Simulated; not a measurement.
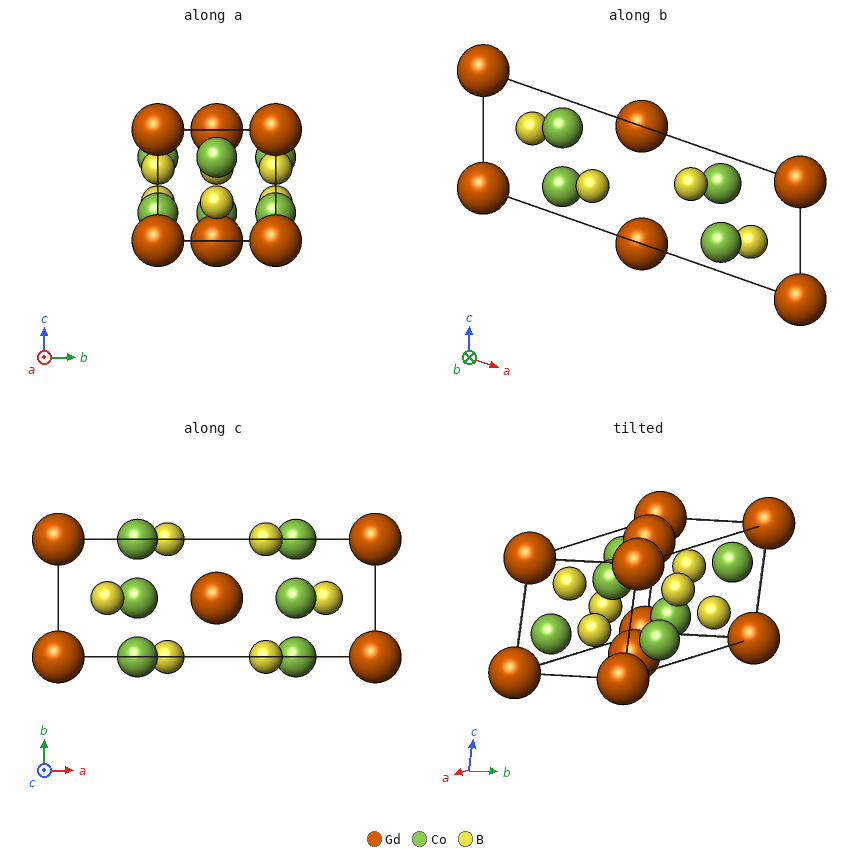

The crystal in a spheres-only representation, seen along the a axis, along the b axis, along the c axis and slightly off an axis. The wireframe shows the conventional unit cell.

Lattice parameters: a = 10.1473 Å, b = 3.5553 Å, c = 3.5555 Å, α = 90.000°, β = 109.361°, γ = 90.000°.

Question: Put the structure into a CIF with its space group and independent sites, with free fractional coordinates to two decimals.

Answer:
```cif
data_structure
_symmetry_space_group_name_H-M 'C 2/m'
_symmetry_Int_Tables_number 12
_cell_length_a 10.1473
_cell_length_b 3.5553
_cell_length_c 3.5555
_cell_angle_alpha 90.000
_cell_angle_beta 109.361
_cell_angle_gamma 90.000
_cell_volume 121.02
loop_
_atom_site_label
_atom_site_type_symbol
_atom_site_symmetry_multiplicity
_atom_site_Wyckoff_symbol
_atom_site_fract_x
_atom_site_fract_y
_atom_site_fract_z
_atom_site_occupancy
Gd1 Gd 2 a 0.00 0.00 0.00 1
Co1 Co 4 i 0.75 0.50 0.75 1
B1 B 4 i 0.84 0.50 0.34 1
```

Starting structure: a structure type known for this compound. The cell was then strained or its atoms displaced on purpose. It went into a calculation with the program.

Time and hardware: the PBE single point with spin-orbit coupling behind this (5 atoms in its input) needed 1.9 min of wall time on 4 threads of AMD EPYC 9R45 (Zen 5), with a peak memory of 3.3 GiB. The host was shared with other jobs. The program was a development build.
